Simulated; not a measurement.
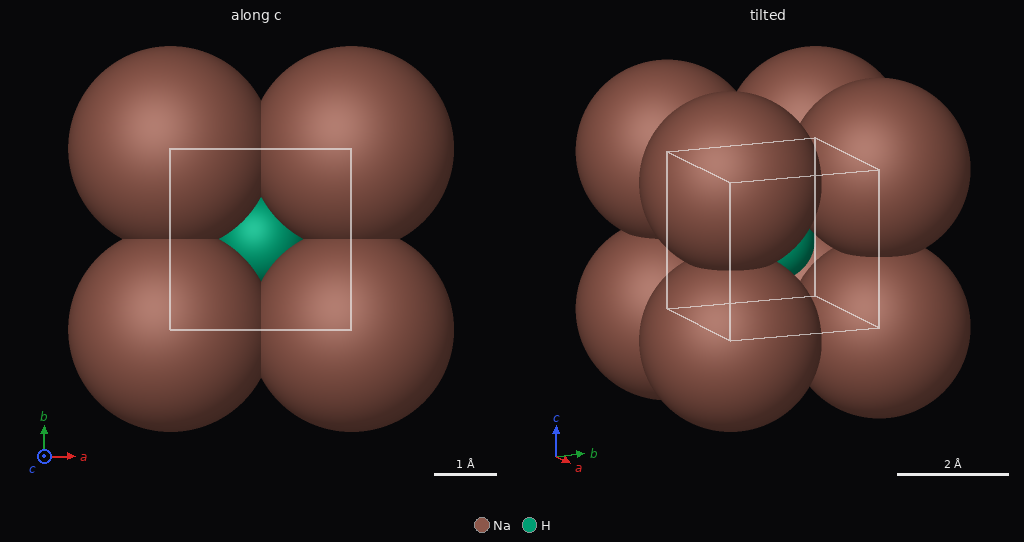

Space-filling representation of a periodic structure, projected along the c axis and slightly off an axis. One conventional unit cell is framed, with atoms on its boundary repeated.

NaH, space group Pm-3m (No. 221), a = 2.93 Å, b = 2.93 Å, c = 2.93 Å, α = 90.00°, β = 90.00°, γ = 90.00°.

All computed values are from the program, G0W0 on r2SCAN, plane waves, PAW. Settings: plane waves up to 500 eV, a 6×6×6 mesh of k-points, no spin polarisation.

Does it come out as a metal, or with a gap?

Answer. A semiconductor with a GW gap of 3.47 eV on the k-mesh; by the Kohn–Sham levels that the GW step starts from, with a gap of 1.59 eV, indirect; the smallest direct gap is 5.16 eV.

The initial geometry was a structure type filled with these elements by a generator (whether the compound takes this form wasn't checked). Earlier steps of the study may have refined or changed the cell and positions. The program was used for an electronic-structure calculation on it.

The run behind this (2 atoms in its input) needed 8.8 s of wall time on one NVIDIA H100 GPU, with 2 threads of AMD EPYC 7R13 (Zen 3). The host was shared, and the program was a development build.
